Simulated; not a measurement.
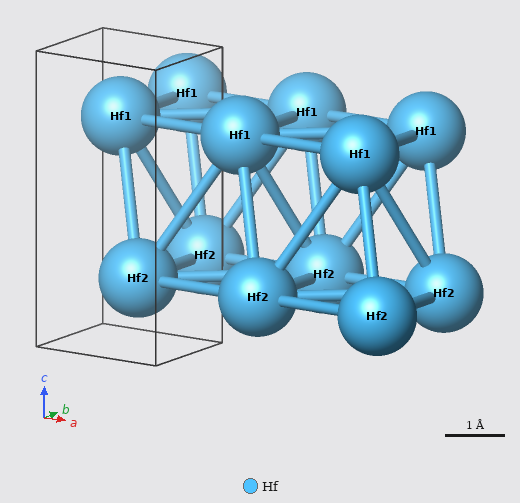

*The input geometry (ball-and-stick view of the cell of the calculation, repeated 3 × 2 × 1, seen slightly off an axis; atoms are numbered from 1 in the order of the input).*

Near neighbours in the crystal (not all of them lie inside the picture): Hf has 12 Hf at 3.13 to 3.20 Å.

**Run report: Hf, single-point calculation**

Hf (P6₃/mmc, 2 atoms in the cell), computed with DFT, PBEsol, plane waves, PAW, spin-orbit coupling.

Figures and captions count atoms from 1; the log counts them from 0 in places.

**Input file**
```yaml
crystal:
  lattice:
    - [3.200000709899, -2.886750944391e-11, 0.0]
    - [-1.600000354925, 2.771281906915, 0.0]
    - [0.0, 0.0, 5.0624011231]
  atoms:
    - { symbol: Hf, position: [0.3333333333333, 0.6666666666667, 0.75] }
    - { symbol: Hf, position: [0.6666666666667, 0.3333333333333, 0.25] }
basis:
  ecutwfc: 420
  ecutrho_ratio: 4
kpoints:
  mp_grid: { grid: [10, 10, 6] }
hamiltonian:
  xc: pbesol
scf:
  occupations: { method: gaussian, width: 0.005 }
output:
  forces: true
  stress: true
magnetization:
  noncollinear: true
  spin_orbit: true
```

Run as:
```bash
dft run input.yaml --threads 4 --pin off --max-ram 9216MiB --backend cpu --events-out ev --progress --plain --runs-dir out
```

**Log**
```
Engine: dft, x86_64-unknown-linux-gnu
Pseudopotentials: kind: paw_fr
Pseudopotential: Hf, paw_fr, valence charge 26, recommended cutoff 420 eV (normal), Hf.paw#standard-fr
Functional definition: PBEsol
  exchange = pbesol_x
  correlation = pbesol_c
non-collinear run that drives no moment, with spin-orbit: no starting moment large enough to seed its density (crystal.atoms[].spin), no starting occupations that ask for one, no magnetisation constraint and no magnetic field, so the semilocal B_xc is pinned to zero
Crystal: 2 atoms, lattice volume = 44.894 Å³
Basis set: ecut = 420 eV, 881 PW (Γ), exchange–correlation on 48×48×72 points (8 copies of the dense FFT grid, shifted against one another)
Bands: 64, of which v1, the nominal top of the filled ones, is band 52 counted from 1 (51 counted from 0)
Symmetry: 24 space group operations + 24 with time reversal
Magnetic group: BNS 194.264 (UNI 1494), of the structure as read, at distance tolerance 3.6e-5 Å
k-points: 56 of 600
Projection manifold: j_resolved (fully-relativistic pseudo-atomic orbitals)
Non-local potential: Hf, projectors of the file, l = 0: 3, l = 1: 4, l = 2: 4, l = 3: 6
PAW form: soft (Blöchl's): semilocal exchange-correlation on the pseudo side does not see the compensation charge
PAW frozen core: Hf, regenerated for the run's functional, and the local potential with it (the file was generated under x = pbe(κ = 0.804, μ = 0.2195149727645171), c = pbe(β = 0.06672455060314922))
PAW one-centre angular grid: Hf, 590 points (default); XC on 64 Gauss nodes
Initial density: superposition of atomic densities (chi_scale 0.1, normalization cell)
Initial wavefunctions: pseudopotential atomic-orbital guess
Functional: x = pbesol(κ = 0.804, μ = 0.12345679012345678), c = pbesol(β = 0.046)
SCF iter   1: F=—  HF=-31232.728203 eV  |F-HF|=—  |Δ(HF+E_count)|=         —  Δρ=3.60e-2  dr2=7.16e-1  dr2_m=0.00e0 (ungated)  ethr=3.10e-3  |M|=0.00e0 ∫|m|=0.00e0 μB  |m|>n=0.0e0 m-floor=0.0e0 τ_xc=0.0e0  β_m=0.30  ⟨swp⟩=5.6  Hψ=7189  notcnv=0  defer=2
preconditioner: auto → Resta (q_TF=auto, 2.796 Å⁻¹)  ε∞=6.1  [insulator: Δε(μ)=0.028 eV  Ē_g=16.942 eV  σ=0.005 eV  W_gap=0.83  n_scr=22 (ndim 8)  ℏωp=38.4 eV  f_vac=0.000  D(μ)=2.83/eV (n_scr^D=34)  ε∞_Penn≈6.1]
spin=Noncollinear: Resta preconditioning applied to the charge; magnetization (m_x, m_y, m_z) channels mix plain (no charge-response kernel on spin).
SCF iter   2: F=—  HF=-31232.606388 eV  |F-HF|=—  |Δ(HF+E_count)|=   1.22e-1  Δρ=2.69e-2  dr2=3.96e-1  dr2_m=0.00e0 (ungated)  ethr=1.38e-3  |M|=0.00e0 ∫|m|=0.00e0 μB  |m|>n=0.0e0 m-floor=0.0e0 τ_xc=0.0e0  β_m=0.65  ⟨swp⟩=2.0  Hψ=2241  notcnv=0  defer=330
SCF iter   3: F=—  HF=-31232.488049 eV  |F-HF|=—  |Δ(HF+E_count)|=   1.18e-1  Δρ=7.84e-3  dr2=3.38e-2  dr2_m=0.00e0 (ungated)  ethr=7.61e-4  |M|=0.00e0 ∫|m|=0.00e0 μB  |m|>n=0.0e0 m-floor=0.0e0 τ_xc=0.0e0  β_m=0.54  ⟨swp⟩=2.1  Hψ=2795  notcnv=0  defer=330
SCF iter   4: F=—  HF=-31232.457799 eV  |F-HF|=—  |Δ(HF+E_count)|=   3.02e-2  Δρ=2.43e-3  dr2=1.47e-3  dr2_m=0.00e0 (ungated)  ethr=6.50e-5  |M|=0.00e0 ∫|m|=0.00e0 μB  |m|>n=0.0e0 m-floor=0.0e0 τ_xc=0.0e0  β_m=0.77  ⟨swp⟩=2.1  Hψ=3331  notcnv=0  defer=330
SCF iter   5: F=—  HF=-31232.459375 eV  |F-HF|=—  |Δ(HF+E_count)|=   1.58e-3  Δρ=1.09e-3  dr2=6.52e-4  dr2_m=0.00e0 (ungated)  ethr=2.82e-6  |M|=0.00e0 ∫|m|=0.00e0 μB  |m|>n=0.0e0 m-floor=0.0e0 τ_xc=0.0e0  β_m=0.76  ⟨swp⟩=2.1  Hψ=3269  notcnv=0  defer=330
SCF iter   6: F=—  HF=-31232.459220 eV  |F-HF|=—  |Δ(HF+E_count)|=   1.55e-4  Δρ=1.51e-4  dr2=1.06e-5  dr2_m=0.00e0 (ungated)  ethr=1.25e-6  |M|=0.00e0 ∫|m|=0.00e0 μB  |m|>n=0.0e0 m-floor=0.0e0 τ_xc=0.0e0  β_m=0.87  ⟨swp⟩=2.0  Hψ=2005  notcnv=0  defer=330
SCF iter   7: F=—  HF=-31232.459230 eV  |F-HF|=—  |Δ(HF+E_count)|=   9.75e-6  Δρ=3.16e-5  dr2=3.21e-7  dr2_m=0.00e0 (ungated)  ethr=2.03e-8  |M|=0.00e0 ∫|m|=0.00e0 μB  |m|>n=0.0e0 m-floor=0.0e0 τ_xc=0.0e0  β_m=0.94  ⟨swp⟩=2.1  Hψ=3211  notcnv=0  defer=330
SCF iter   8: F=-31232.459230 eV  HF=-31232.459230 eV  |F-HF|=2.00e-10  |Δ(HF+E_count)|=   3.78e-8  Δρ=3.22e-6  dr2=2.72e-9  dr2_m=0.00e0 (ungated)  ethr=1.92e-10  |M|=0.00e0 ∫|m|=0.00e0 μB  |m|>n=0.0e0 m-floor=0.0e0 τ_xc=0.0e0  ⟨swp⟩=5.1  Hψ=7161  notcnv=0
SCF 1 converged in 8 iterations: F = -31232.459230 eV  dr2 = 2.72e-9
  greatest PAW one-centre occupation: 0.998 electrons in one spin orbital (limit 2), on the Hf atom at site 1 (counted from 0), in its partial waves of l = 0
```

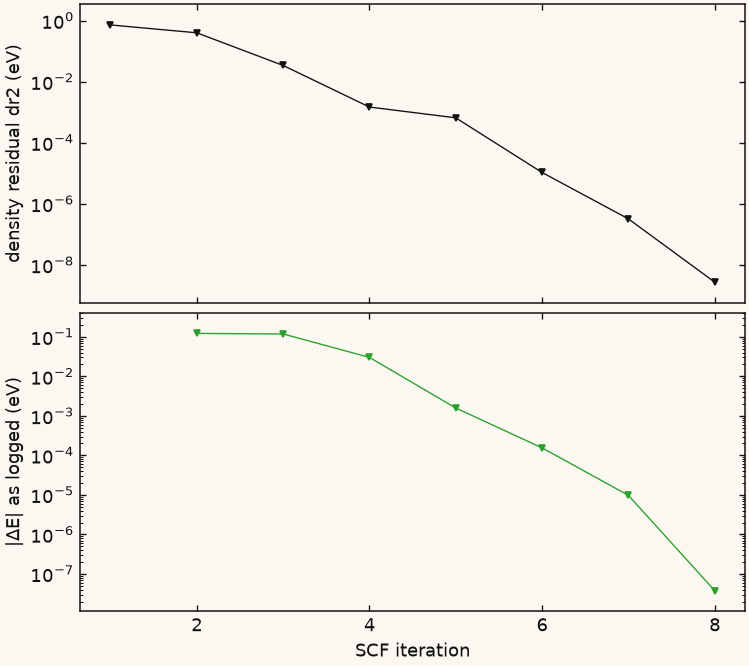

*Convergence of the self-consistent field: density residual dr2 and size of the energy change against the SCF iteration.*

The residual falls at every step.

```
SCF converged after 8 iterations
Magnetization: |M| = 0.0000 μB,  M = (+0.0000, +0.0000, +0.0000) μB
Absolute magnetization: 0.0000 μB (∫|m|)
  site 0: m = (+0.0000, +0.0000, +0.0000) μB, |m| = 0.0000 μB  (R = 1.29 Å)
  site 1: m = (+0.0000, +0.0000, +0.0000) μB, |m| = 0.0000 μB  (R = 1.29 Å)
Free energy (F): -31232.459230 eV
Harris-Foulkes:  -31232.459230 eV  (|F-HF|=2.00e-10)
Internal energy: -31232.459167 eV  (E = F + TS)
E sigma→0 (E₀):  -31232.459198 eV
Entropy (-TS):   -0.000063 eV (-0.031 meV/atom)
Fermi energy:    19.620446 eV
--- Per-component energies (eV) ---
  E_band       = 60.534231
  E_kinetic    = 848.384217
  E_local      = -10171.201916  (includes V_loc(G=0)·N_el)
  E_nonlocal   = -2480.274731
  E_hartree    = 4777.860305
  E_xc         = -594.365302
  E_vxc        = -531.118252  (∫ρ·V_xc dr)
  E_paw        = -13650.545391  (= ΣΔE_a)
  E_vpaw       = 2839.022902  (= ΣTr[D̂ρ^β])
  E_aug_tail   = -0.000002  (compensation charges beyond the density's cutoff)
  E_ewald      = -9964.828359
  E_core_change = 2.512013  (= ΣΔE_core)
  E_smearing   = -0.000063  (= −TS)
  E_closure    = 0.000000  (closes the sum)
  Σ components = -31232.459230   (vs F -31232.459230, Δ=0.00e0)
--- Forces (eV/Å), atoms counted from 1 ---
  atom   1  Hf     0.00000000    -0.00000000     0.00000000
  atom   2  Hf    -0.00000000     0.00000000     0.00000000
  max |Σ_I F_I| component: 2.78e-17 eV/Å
--- Stress (GPa, compression-positive) ---
       -4.349302       0.000000       0.000000
       -0.000000      -4.349302      -0.000000
        0.000000      -0.000000      -4.343080
  P = ⅓ Tr σ = -4.3472 GPa (-43.472 kbar)
```

**Key numbers**

```json
{"quantity": "outcome", "value": "converged"}
{"quantity": "space group (tolerance 0.01 Å)", "value": "P6₃/mmc (194)"}
{"quantity": "electrons treated", "value": "52"}
{"quantity": "free energy", "value": "−31232.4592 eV"}
{"quantity": "Fermi energy", "value": "19.620 eV"}
{"quantity": "net moment of the cell", "value": "0.00 μB"}
{"quantity": "integrated absolute moment", "value": "0.00 μB"}
{"quantity": "pressure", "value": "−4.35 GPa"}
{"quantity": "largest force (length of the vector)", "value": "under 0.001 eV/Å"}
{"quantity": "hardware", "value": "4 threads of Intel Xeon @ 2.70GHz, 189 GiB of memory available, shared host"}
{"quantity": "wall time", "value": "8.7 s (CPU time 29 s)"}
{"quantity": "peak memory", "value": "0.71 GiB"}
```

**Remarks**

Settings noted for this run: scf.occupations.method = "gaussian", scf.occupations.width = 0.005.
